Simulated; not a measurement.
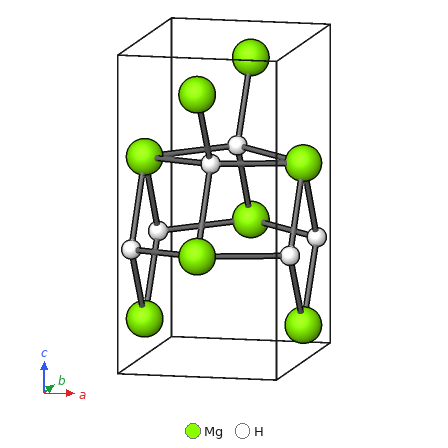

System: MgH, space group Pmmn (No. 59) (cell built by us, not taken from a database). The picture shows the cell.

Input of the run:
```
crystal:
  lattice:
    - [3.3128388969, 0.0, 0.0]
    - [0.0, 4.683698254, 0.0]
    - [0.0, 0.0, 6.5615365578]
  atoms:
    - { symbol: Mg, position: [0.5, 0.0, 0.8857336239] }
    - { symbol: Mg, position: [0.0, 0.5, 0.1142663761] }
    - { symbol: Mg, position: [0.5, 0.0, 0.3774247427] }
    - { symbol: Mg, position: [0.0, 0.5, 0.6225752573] }
    - { symbol: H, position: [0.0, 0.2496821007, 0.3608810431] }
    - { symbol: H, position: [0.0, 0.7503178993, 0.3608810431] }
    - { symbol: H, position: [0.5, 0.2503178993, 0.6391189569] }
    - { symbol: H, position: [0.5, 0.7496821007, 0.6391189569] }
basis:
  ecutwfc: 420
kpoints:
  mp_grid: { grid: [12, 8, 6] }
hamiltonian:
  xc: pbe
scf:
  occupations: { method: fermi_dirac, width: 0.15 }
output:
  eigenvalues: true
phonons:
  method: dfpt
  eigenvectors: true
  qmesh: [2, 2, 1]
  temperatures: { t_max: 1000, t_step: 100 }
  qpath:
    path:
      - [[0.0, 0.0, 0.0], [0.5, 0.0, 0.0], [0.5, 0.5, 0.0], [0.0, 0.5, 0.0], [0.0, 0.0, 0.0], [0.0, 0.0, 0.5], [0.5, 0.0, 0.5], [0.5, 0.5, 0.5], [0.0, 0.5, 0.5], [0.0, 0.0, 0.5]]
      - [[0.5, 0.0, 0.0], [0.5, 0.0, 0.5]]
      - [[0.0, 0.5, 0.0], [0.0, 0.5, 0.5]]
      - [[0.5, 0.5, 0.0], [0.5, 0.5, 0.5]]
    npoints: 8
```

Launched with:
```bash
dft run input.yaml --threads 1 --pin off --max-ram 2560MiB --backend cpu --events-out ev --progress --plain --runs-dir out
```

Calculation: harmonic phonon frequencies at the irreducible points of a q mesh with atoms at rest in the given cell, q in fractions of the reciprocal cell vectors, no long-range term at q = 0, imaginary frequencies are negative, the first points where there are many; plane waves with PAW datasets. Level: PBE, no spin polarisation.

wave cutoff 420 eV; k mesh 12×8×6; occupations Fermi–Dirac; smearing width 0.15 eV; pressure 0 GPa; phonon method linear response; q mesh 2×2×1.

Describe the result: the phonon frequencies at several wave vectors (in fractions of the reciprocal vectors of the given cell).

No frequency is imaginary, so the structure is stable to these displacements at the wave vectors computed. The highest mode among the wave vectors computed lies at 1280.6 cm⁻¹, at (0 0 0).

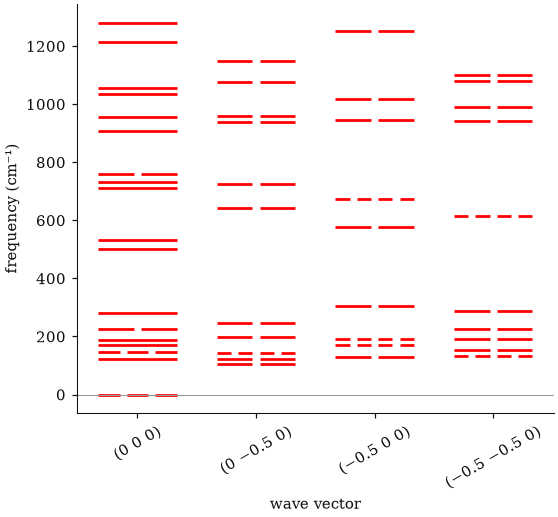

Imaginary frequencies are drawn as negative.

Caveats: levels loosely converged; metal sensitive to the k mesh.

The PBE phonon run behind this took 7 min (wall time) on one thread of AMD EPYC 9R45 (Zen 5), with a peak memory of 1.5 GiB. The host was shared, so the time is rough. The program was a development build.
